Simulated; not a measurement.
Geometry relaxation of Mn (part 1 of 2)

System: Mn (1 atom in the cell).
Method: DFT, PBE, plane waves, PAW, spin-polarised.

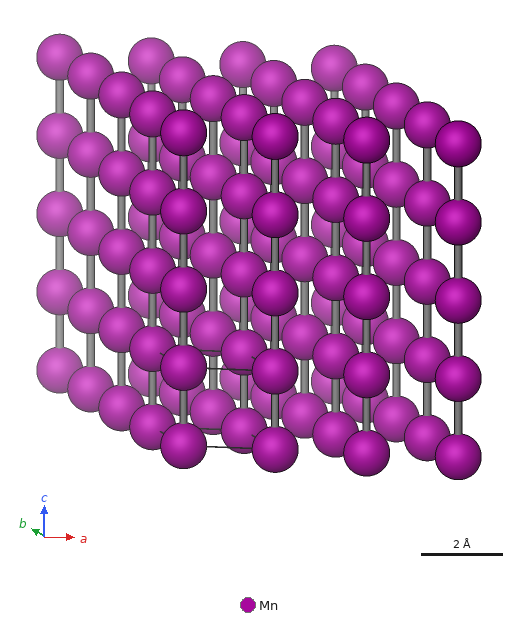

The structure as given in the input (ball-and-stick view of the cell of the calculation, repeated 3 × 4 × 4, seen slightly off an axis).

## Summary

- outcome: converged
- space group (tolerance 0.01 Å): P6/mmm (191)
- electrons treated: 15
- free energy: −3897.7307 eV
- Fermi energy: 25.050 eV
- net moment of the cell: 0.00 μB
- integrated absolute moment: 0.00 μB
- pressure: 84.40 GPa
- final volume: 9.11 Å³
- largest force (length of the vector) at the end: under 0.001 eV/Å
- final cell: a = 2.298 Å, b = 2.298 Å, c = 1.992 Å, α = 90.00°, β = 90.00°, γ = 120.00°
- hardware: 1 thread of Arm Neoverse V2, 24 GiB of memory available, shared host
- wall time: 26 s
- peak memory: 0.36 GiB

Settings noted for this run: scf.algorithm = "density_mixing". Warnings of the run: starting moments were lost or changed. The cell is under a pressure of 84 GPa at this level, so it is not at its volume of zero pressure.

## Input
```yaml
crystal:
  lattice:
    - [2.3039458634, 0.0, 0.0]
    - [-1.1519729318, 1.9952756467, 0.0]
    - [0.0, 0.0, 1.9817559098]
  atoms:
    - { symbol: Mn, position: [0.0, 0.0, 0.0], spin: 3.0 }
magnetization:
  spin_polarized: true
kpoints:
  mp_grid: { grid: [18, 18, 17] }
scf:
  occupations: { method: fermi_dirac, width: 0.08 }
  algorithm: density_mixing
hamiltonian:
  xc: pbe
  pseudopotentials: { kind: paw }
output:
  forces: true
  stress: true
  write_density: true
  write_potential: true
  elf: true
  volumetric_format: npy
relax:
  f_tol: 0.005
  max_steps: 30
  cell: { stress_tol: 0.11, fix: [volume] }
```

Launched with:
```bash
dft run input.yaml --threads 1 --pin off --max-ram 3072MiB --backend cpu --events-out ev --progress --plain --runs-dir out
```

## Log
```
Engine: dft, aarch64-unknown-linux-gnu
Pseudopotentials: kind: paw
Pseudopotential: Mn, paw, valence charge 15, recommended cutoff 420 eV (normal), Mn.paw
Functional definition: PBE
  parameter kappa = 0.804
  parameter beta = 0.06672455060314922
  exchange = pbe_x(kappa = kappa, mu = beta*pi^2/3)
  correlation = pbe_c(beta = beta)
Crystal: 1 atoms, lattice volume = 9.110 Å³
Basis set: ecut = 420 eV, 187 PW (Γ), exchange–correlation on 32×32×30 points (8 copies of the dense FFT grid, shifted against one another)
Bands: 13, of which v1, the nominal top of the filled ones, is band 8 counted from 1 (7 counted from 0)
Symmetry: 24 space group operations
Space group: P6/mmm (ITA 191), of the structure as read, at distance tolerance 2.1e-5 Å
Magnetic group: BNS 191.233 (UNI 1463), of the structure as read, at distance tolerance 2.1e-5 Å
k-points: 333 of 5508
Non-local potential: Mn, projectors of the file, l = 0: 3, l = 1: 2, l = 2: 3, l = 3: 1
PAW form: soft (Blöchl's): semilocal exchange-correlation on the pseudo side does not see the compensation charge
PAW one-centre angular grid: Mn, 590 points (default); XC on 64 Gauss nodes
Initial density: superposition of atomic densities (chi_scale 0.1, normalization cell)
Starting moments: Σ|m| = 3 μB on 1 of 1 site
Initial wavefunctions: pseudopotential atomic-orbital guess
Functional: x = pbe(κ = 0.804, μ = 0.2195149727645171), c = pbe(β = 0.06672455060314922)
SCF iter   1: F=—  HF=-3894.156818 eV  |F-HF|=—  |Δ(HF+E_count)|=         —  Δρ=1.69e-1 (↑1.69e-1 ↓6.37e-2)  dr2=1.48e0  dr2_m=8.39e-1  M=2.042 μB ∫|m|=2.051 μB  β_m=0.30  ethr=3.10e-3  ⟨swp⟩=3.9  Hψ=39323  notcnv=0
Mixer restart at iter 1: flushing history
preconditioner: auto → none  [metal: Δε(μ)=0.008 eV  Ē_g=14.666 eV  σ=0.080 eV  W_gap=0.02  n_scr=0 (ndim 8)  ℏωp=32.5 eV  f_vac=0.000  D(μ)=1.06/eV (n_scr^D=20)]
SCF iter   2: F=—  HF=-3894.444057 eV  |F-HF|=—  |Δ(HF+E_count)|=   2.87e-1  Δρ=7.54e-2 (↑5.83e-2 ↓7.54e-2)  dr2=2.86e-2  dr2_m=3.54e-1  M=2.002 μB ∫|m|=2.017 μB  β_m=0.35  ethr=3.10e-3  ⟨swp⟩=3.2  Hψ=21640  notcnv=0  defer=403
SCF iter   3: F=—  HF=-3896.293544 eV  |F-HF|=—  |Δ(HF+E_count)|=         —  Δρ=3.10e-1 (↑3.10e-1 ↓2.44e-1)  dr2=3.74e-1  dr2_m=6.36e0  M=0.195 μB ∫|m|=0.198 μB  β_m=1.00  ethr=1.90e-4  ⟨swp⟩=2.9  Hψ=17387  notcnv=0  defer=401
Mixer restart at iter 3: flushing history
SCF iter   4: F=—  HF=-3898.724401 eV  |F-HF|=—  |Δ(HF+E_count)|=    2.43e0  Δρ=1.33e-1 (↑1.21e-1 ↓1.33e-1)  dr2=3.81e0  dr2_m=5.02e-3  M=0.117 μB ∫|m|=0.120 μB  β_m=0.35  ethr=3.33e-4  ⟨swp⟩=3.8  Hψ=22934  notcnv=0  defer=403
SCF iter   5: F=—  HF=-3897.637156 eV  |F-HF|=—  |Δ(HF+E_count)|=    1.09e0  Δρ=2.53e-2 (↑2.53e-2 ↓9.60e-3)  dr2=2.86e-2  dr2_m=1.24e-2  M=0.068 μB ∫|m|=0.070 μB  β_m=0.34  ethr=3.33e-4  ⟨swp⟩=3.7  Hψ=26663  notcnv=0  defer=78
SCF iter   6: F=—  HF=-3897.662304 eV  |F-HF|=—  |Δ(HF+E_count)|=   2.51e-2  Δρ=1.51e-2 (↑8.35e-3 ↓1.51e-2)  dr2=1.21e-2  dr2_m=8.37e-3  M=0.055 μB ∫|m|=0.057 μB  β_m=0.67  ethr=1.91e-4  ⟨swp⟩=2.9  Hψ=20163  notcnv=0  defer=110
SCF iter   7: F=—  HF=-3897.727321 eV  |F-HF|=—  |Δ(HF+E_count)|=   6.50e-2  Δρ=2.98e-3 (↑2.98e-3 ↓2.35e-3)  dr2=8.20e-5  dr2_m=5.29e-4  M=0.014 μB ∫|m|=0.015 μB  β_m=0.77  ethr=8.04e-5  ⟨swp⟩=2.1  Hψ=12871  notcnv=0  defer=110
SCF iter   8: F=—  HF=-3897.729469 eV  |F-HF|=—  |Δ(HF+E_count)|=   2.15e-3  Δρ=1.12e-3 (↑1.06e-3 ↓1.12e-3)  dr2=1.09e-5  dr2_m=9.32e-5  M=0.004 μB ∫|m|=0.004 μB  β_m=0.76  ethr=5.47e-7  ⟨swp⟩=2.3  Hψ=12452  notcnv=0  defer=110
SCF iter   9: F=—  HF=-3897.729586 eV  |F-HF|=—  |Δ(HF+E_count)|=   1.18e-4  Δρ=2.89e-4 (↑2.89e-4 ↓1.15e-4)  dr2=2.06e-6  dr2_m=2.83e-6  M=0.001 μB ∫|m|=0.001 μB  β_m=0.88  ethr=7.25e-8  ⟨swp⟩=2.2  Hψ=13028  notcnv=0  defer=110
SCF iter  10: F=—  HF=-3897.729584 eV  |F-HF|=—  |Δ(HF+E_count)|=   2.11e-6  Δρ=6.54e-5 (↑6.54e-5 ↓2.30e-5)  dr2=4.45e-7  dr2_m=4.60e-8  M=0.000 μB ∫|m|=0.000 μB  β_m=0.94  ethr=1.37e-8  ⟨swp⟩=2.5  Hψ=13655  notcnv=0  defer=110
SCF iter  11: F=—  HF=-3897.729585 eV  |F-HF|=—  |Δ(HF+E_count)|=   2.59e-7  Δρ=9.10e-6 (↑9.10e-6 ↓6.44e-6)  dr2=4.97e-10  dr2_m=5.01e-9  M=0.000 μB ∫|m|=0.000 μB  β_m=0.97  ethr=2.97e-9  ⟨swp⟩=2.4  Hψ=11700  notcnv=0  defer=110
SCF iter  12: F=—  HF=-3897.729585 eV  |F-HF|=—  |Δ(HF+E_count)|=  3.47e-10  Δρ=2.50e-6 (↑1.05e-6 ↓2.50e-6)  dr2=1.84e-10  dr2_m=2.48e-10  M=-0.000 μB ∫|m|=0.000 μB  β_m=0.98  ethr=3.31e-12  ⟨swp⟩=2.0  Hψ=13611  notcnv=0  defer=110
SCF iter  13: F=—  HF=-3897.729585 eV  |F-HF|=—  |Δ(HF+E_count)|=  2.00e-11  Δρ=2.44e-7 (↑6.04e-8 ↓2.44e-7)  dr2=3.61e-12  dr2_m=1.38e-12  M=-0.000 μB ∫|m|=0.000 μB  β_m=0.99  ethr=1.23e-12  ⟨swp⟩=1.6  Hψ=10007  notcnv=0  defer=110
SCF iter  14: F=-3897.729585 eV  HF=-3897.729585 eV  |F-HF|=0.00e0  |Δ(HF+E_count)|=  9.09e-13  Δρ=5.71e-8 (↑5.71e-8 ↓1.82e-8)  dr2=1.56e-13  dr2_m=8.38e-14  M=-0.000 μB ∫|m|=0.000 μB  ethr=1.00e-12  ⟨swp⟩=3.5  Hψ=31033  notcnv=0
WARN: the starting moments were not kept: the SCF closed with an absolute magnetisation of 4.8e-7 μB, where they sum to 3 μB in size (1 site). That is at most 0.1 of that sum. Measured as dr2_m measures the in/out step, that magnetisation stands 3.5e-13 eV from none, at or under the dr2_threshold of 1.0e-7 eV: it is no larger than a step whose dr2_m would equal this threshold. The system may hold no moment; this SCF shows only that its start led to no more than that. To try another start: raise the starting moments (crystal.atoms[].spin, magnetization.per_species, magnetization.initial_magnetization, or on a non-collinear deck that types none of these the spinor_matrix: blocks that start its atoms; where the total moment is fixed, keep their sum and leave initial_magnetization as it is; typed ones take the place of any that the run laid by itself, positive ones on a crystal's lanthanoids without a Hubbard term where scf.initial_density.shell_occupations: [] is typed) or, if the notice of its spin-set hold's release reads "site moments contracting" or "site moments show no strong build", lengthen the hold (scf.mixing.spin_hold: { on: { confirm: 4 } }). Each may lead to a state that holds a moment. A second SCF, from the converged charge density, with the starting moments and any scf.initial_density.shell_occupations laid on it anew, would have followed, and was not run: the deck does not ask for one (magnetization.retry_lost_moments is false, the default). To let it run, set magnetization.retry_lost_moments: true and run the deck again, where that key's refused combinations let it; where memory then withholds it, that run's warning says so.
SCF 1 converged in 14 iterations: F = -3897.729585 eV  dr2 = 1.56e-13
  greatest PAW one-centre occupation: 1.001 electrons in one spin orbital (limit 2), on the Mn atom at site 0 (counted from 0), in its partial waves of l = 1
relax step   1: F+E_penalty+E_count = -3897.72958456 eV  Δ(F+E_penalty+E_count) = +0.000e0 eV  max|allowed force component| = 0.000e0 eV/Å  Δτ_max = 0.0000 Å  P = +84.590 GPa  Ω = 9.110 Å³  fix = [volume]  reactions: volume +84.590 GPa  (14 SCF iters, accepted)
Initial density: handed on by an earlier stage of this run
Starting moments: Σ|m| = 3 μB on 1 of 1 site; this step starts from the density that it was given
Initial wavefunctions: those handed on with the density
iter 1 solved again at ethr=1.30e-7 eV; its pass at ethr=3.10e-3 eV (dr2=1.95e-5 eV) is discarded
SCF iter   1: F=—  HF=-3897.730341 eV  |F-HF|=—  |Δ(HF+E_count)|=         —  Δρ=9.42e-4 (↑8.35e-4 ↓9.42e-4)  dr2=2.75e-5  dr2_m=5.55e-5  M=0.001 μB ∫|m|=0.002 μB  β_m=0.65  ethr=1.30e-7  ⟨swp⟩=2.2  Hψ=53925  notcnv=0
preconditioner: auto → none  [metal: Δε(μ)=0.004 eV  Ē_g=14.802 eV  σ=0.080 eV  W_gap=0.01  n_scr=0 (ndim 8)  ℏωp=32.5 eV  f_vac=0.000  D(μ)=1.31/eV (n_scr^D=20)]
SCF iter   2: F=—  HF=-3897.730450 eV  |F-HF|=—  |Δ(HF+E_count)|=   1.08e-4  Δρ=4.62e-4 (↑3.24e-4 ↓4.62e-4)  dr2=8.18e-6  dr2_m=1.02e-5  M=0.000 μB ∫|m|=0.001 μB  β_m=0.65  ethr=1.30e-7  ⟨swp⟩=1.6  Hψ=10912  notcnv=0
SCF iter   3: F=—  HF=-3897.730494 eV  |F-HF|=—  |Δ(HF+E_count)|=   4.45e-5  Δρ=2.03e-4 (↑1.51e-4 ↓2.03e-4)  dr2=5.10e-6  dr2_m=4.18e-7  M=0.000 μB ∫|m|=0.000 μB  β_m=0.55  ethr=5.45e-8  ⟨swp⟩=2.1  Hψ=13400  notcnv=0
SCF iter   4: F=—  HF=-3897.730497 eV  |F-HF|=—  |Δ(HF+E_count)|=   2.43e-6  Δρ=8.80e-5 (↑8.80e-5 ↓6.78e-5)  dr2=1.17e-6  dr2_m=9.43e-8  M=0.000 μB ∫|m|=0.000 μB  β_m=0.66  ethr=3.40e-8  ⟨swp⟩=2.7  Hψ=13701  notcnv=0
SCF iter   5: F=—  HF=-3897.730500 eV  |F-HF|=—  |Δ(HF+E_count)|=   3.54e-6  Δρ=4.38e-5 (↑4.38e-5 ↓2.98e-5)  dr2=3.13e-7  dr2_m=1.03e-8  M=0.000 μB ∫|m|=0.000 μB  β_m=0.83  ethr=7.82e-9  ⟨swp⟩=2.1  Hψ=10328  notcnv=0
SCF iter   6: F=—  HF=-3897.730501 eV  |F-HF|=—  |Δ(HF+E_count)|=   8.71e-7  Δρ=9.58e-6 (↑9.58e-6 ↓7.33e-6)  dr2=1.78e-8  dr2_m=1.34e-10  M=0.000 μB ∫|m|=0.000 μB  β_m=0.91  ethr=2.09e-9  ⟨swp⟩=2.4  Hψ=11813  notcnv=0
SCF iter   7: F=-3897.730501 eV  HF=-3897.730501 eV  |F-HF|=3.53e-10  |Δ(HF+E_count)|=   3.84e-8  Δρ=1.45e-6 (↑1.45e-6 ↓1.30e-6)  dr2=4.68e-10  dr2_m=1.19e-12  M=0.000 μB ∫|m|=0.000 μB  ethr=1.19e-10  ⟨swp⟩=4.7  Hψ=41011  notcnv=0
the starting moments were not kept: the SCF closed with an absolute magnetisation of 1.3e-6 μB, where they sum to 3 μB in size (1 site). That is at most 0.1 of that sum. Measured as dr2_m measures the in/out step, that magnetisation stands 2.2e-12 eV from none, at or under the dr2_threshold of 1.0e-7 eV: it is no larger than a step whose dr2_m would equal this threshold.
SCF 2 converged in 7 iterations: F = -3897.730501 eV  dr2 = 4.68e-10
relax step   2: F+E_penalty+E_count = -3897.73050100 eV  Δ(F+E_penalty+E_count) = -9.164e-4 eV  max|allowed force component| = 0.000e0 eV/Å  Δτ_max = 0.0000 Å  P = +84.468 GPa  Ω = 9.110 Å³  energy of the carried Pulay correction = -3.782e-6 eV  fix = [volume]  reactions: volume +84.468 GPa  (7 SCF iters, dr2 threshold 1.00e-7 eV, accepted)
iter 1 solved again at ethr=6.70e-8 eV; its pass at ethr=3.10e-3 eV (dr2=1.00e-5 eV) is discarded
```
